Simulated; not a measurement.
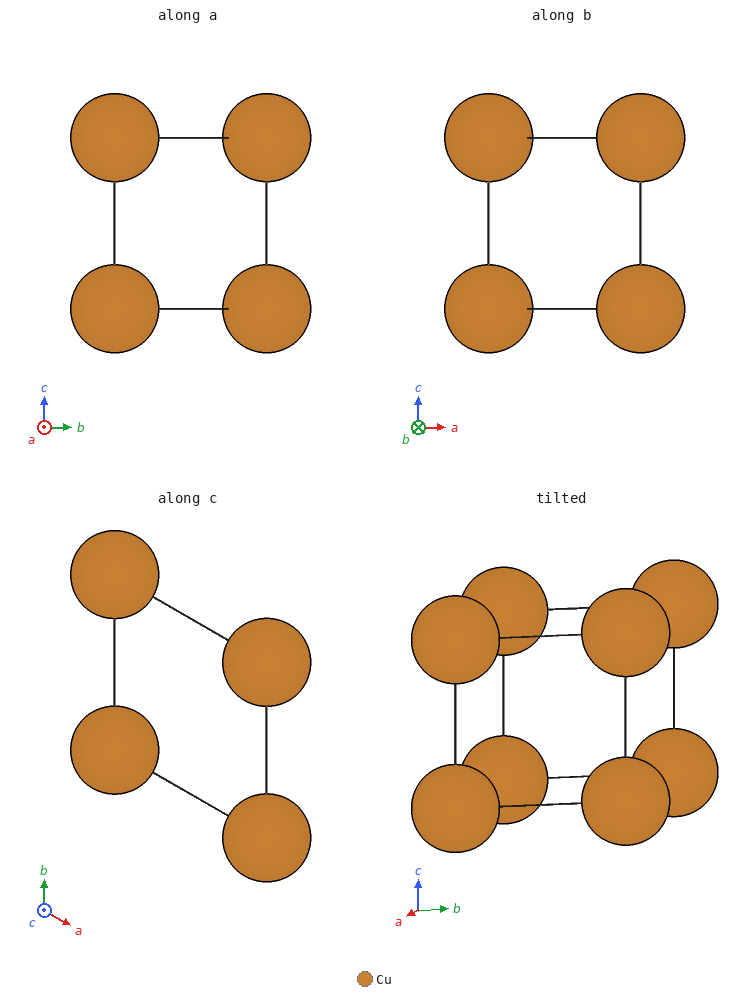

The crystal in a spheres-only representation, seen along the a axis, along the b axis, along the c axis and slightly off an axis. The conventional unit cell is drawn as a box.

Lattice parameters: a = 2.489 Å, b = 2.489 Å, c = 2.426 Å, α = 90.00°, β = 90.00°, γ = 120.00°.

Q: Record the structure as a table of Wyckoff sites.

A: Space group P6/mmm (No. 191).
```json
{"atom": "Cu", "site": "1a", "x": "0.0000", "y": "0.0000", "z": "0.0000"}
```

Starting structure: a textbook structure type filled with this element (whether it is the usual form wasn't checked). A relaxation with the program, DFT PBE, scalar-relativistic, plane waves, PAW gave the geometry drawn.

Run time: the PBE cell relaxation behind this took 14 s of wall time on one thread (processor not recorded). The program was a development build.
